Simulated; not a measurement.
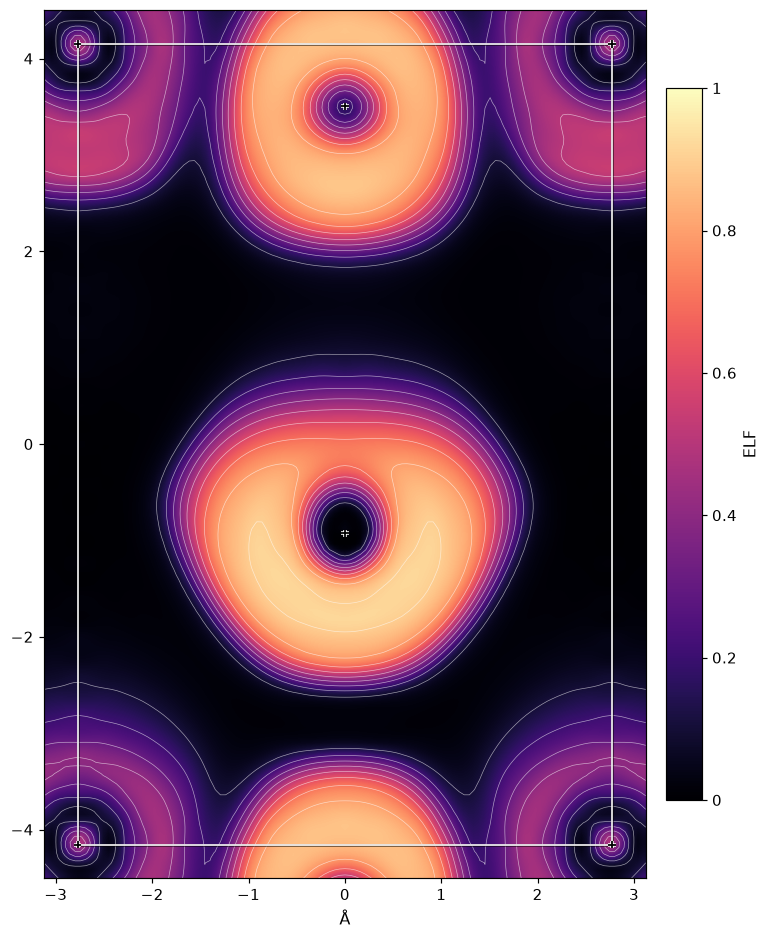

The electron localisation function on a plane through atoms (crosses mark nuclei in the plane).

All numbers below come from an electronic-structure code, DFT, r2SCAN+rVV10, plane waves, PAW.

Candidates:
A. MoS2, a = 5.85 Å, b = 5.85 Å, c = 5.85 Å, α = 90.00°, β = 90.00°, γ = 90.00°. Space group Fm-3m; started from the fluorite prototype, which need not be the ambient phase; computed without spin polarisation.
B. BiSCl, a = 3.79 Å, b = 5.54 Å, c = 8.31 Å, α = 90.00°, β = 90.00°, γ = 90.00°. Space group Pmmn; a structure from a database of computed crystals, not necessarily the ambient phase; started from the CrClO-59 prototype, which need not be the ambient phase.

Which system is this?

Answer. Candidate B: BiSCl on the (100) plane of the conventional cell, which holds Bi, S and Cl. Bi–Cl (2.85 Å): the ELF peaks at about 0.85 in the valence shell of Cl, 0.7 Å from its nucleus, and drops to about 0.20 between the two atoms.

Of two timed runs behind this (r2SCAN+rVV10 single point; inputs of 3 to 6 atoms), the shorter took 4 s of wall time and the longer 33 s, on 2 threads of Arm Neoverse V2. The hosts were shared, so the times are rough. The program was a development build.
